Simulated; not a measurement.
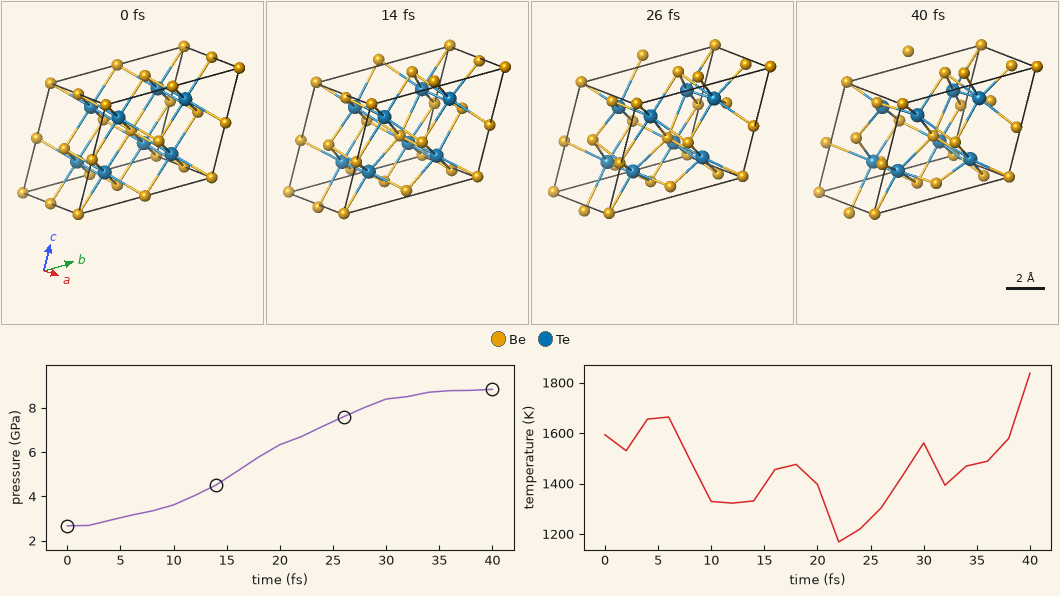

Molecular dynamics of a 16-atom cell of BeTe (built on the rocksalt type), 40 fs long. Frames and the history of the run. Style: ball-and-stick. Shown: the reduced simulation cell, slightly off an axis. Bonds to atoms that aren't drawn are left out. Lengths and directions refer to the drawn axes.

Computed with an electronic-structure code, DFT, r2SCAN, plane waves, PAW. Set-up: plane-wave cutoff 500 eV; k-point mesh 2 × 2 × 2; Fermi-Dirac smearing 0.146 eV; Langevin thermostat and barostat (NPT); set temperature 1700 K; time step 2 fs.

> What do the frames and curves show?

In the second half of the run the atoms are, in the root-mean-square, this far from where they began (common drift taken out): Be 0.57 Å, Te 0.14 Å. The run lasts only 40 fs, too short to tell vibration from diffusion. Over the second half the temperature averages 1441 K (spread ±176 K). The potential energy in the second half lies on average 42.3 meV per atom above the first frame. The mean pressure there is 8.0 GPa. The volume ends +2.1 % from the start. The conserved quantity stays between −0.26 and 0.15 meV per atom of its start. A straight-line fit has a slope that amounts to −0.017 meV per atom over 40 fs (under 0.1 % of the mean kinetic energy), its mean offset in the second half is under 0.1 %, and the ripple about the line is 0.4 % of the kinetic energy's fluctuation. With a drift under 2 % and a ripple under 7 %, the integration is accurate.

The run took 3.2 min on 4 threads of Arm Neoverse V2, with other jobs on the host, peak memory 2 GiB.
